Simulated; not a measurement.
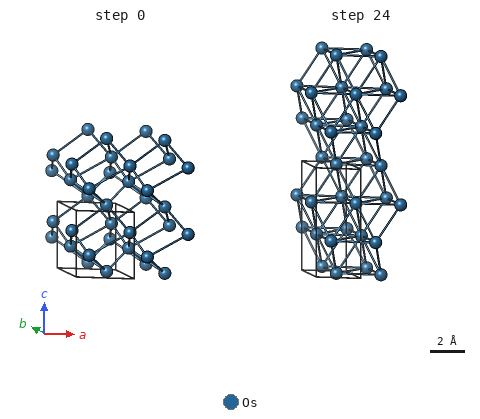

The structure of a crystal of Os (built on the trigonal selenium_152 type) (coarse preliminary run) before (left) and after (right) a relaxation, at one scale.

The picture is a ball-and-stick view of the cell of the calculation, repeated 2 × 2 × 2 with one cell outlined, seen slightly off an axis.

Case: trigonal selenium type (P3_121, No. 152).

The calculation used DFT PBEsol, scalar-relativistic, plane waves, PAW.

Input file:
```yaml
crystal:
  lattice:
    - [3.5303613409, 0.0, 0.0]
    - [-1.7651806705, 3.0573826058, 0.0]
    - [0.0, 0.0, 4.0053131196]
  atoms:
    - { symbol: Os, position: [0.2254, 0.0, 0.3333333333] }
    - { symbol: Os, position: [0.0, 0.2254, 0.6666666667] }
    - { symbol: Os, position: [0.7746, 0.7746, 0.0] }
basis:
  ecutwfc: 420
kpoints:
  mp_grid: { grid: [6, 6, 4] }
hamiltonian:
  xc: pbesol
scf:
  occupations: { method: gaussian, width: 0.1 }
  lower_state_search: "off"
output:
  forces: true
  stress: true
  eigenvalues: true
relax:
  adjacent_minimum: "off"
  f_tol: 0.04
  max_steps: 70
  cell: { stress_tol: 0.4 }
```

Question: Describe what moved and what it gained.

Answer: After 20 accepted moves (24 points after the start) the energy has fallen by 5207 meV per atom. Largest force component: 29 eV/Å at the start, 0.0014 eV/Å at the end. The pressure goes from 180.42 to −0.01 GPa. The line search rejected the trial step at point 9 of the run, counted from 0. The SCF was repeated 3 times at an unchanged geometry on a basis and grid sized afresh for the cell, which shifted the energy by 93.9 meV per atom at most. The largest moves relative to the cell, 0.29 Å, are those of Os1, Os2 and Os3. Os3 goes along [−1 −1 0]. Cell: a = b 3.530 → 2.712 Å (−23.2 %), c 4.005 → 6.575 Å (+64.2 %). Volume −3.1 %. Some distances before and after: Os1–Os1 3.530 → 2.712 Å, Os1–Os2 1.919 → 2.694 Å, Os1–Os2 (another image) 2.778 → 2.693 Å. Among the angles between lasting bonds that change: Os2–Os1–Os3 65.5° → 119.6°, Os2–Os1–Os3 81.2° → 119.5°, Os2–Os1–Os2 95.7° → 60.5°. The space group (tolerance 0.01 Å) goes from P3_121 (No. 152) to R-3m (No. 166). The run took roughly 70 core-seconds on a shared host.

Limits of the set-up: the k-point mesh may be coarse for a cell with partly filled bands.
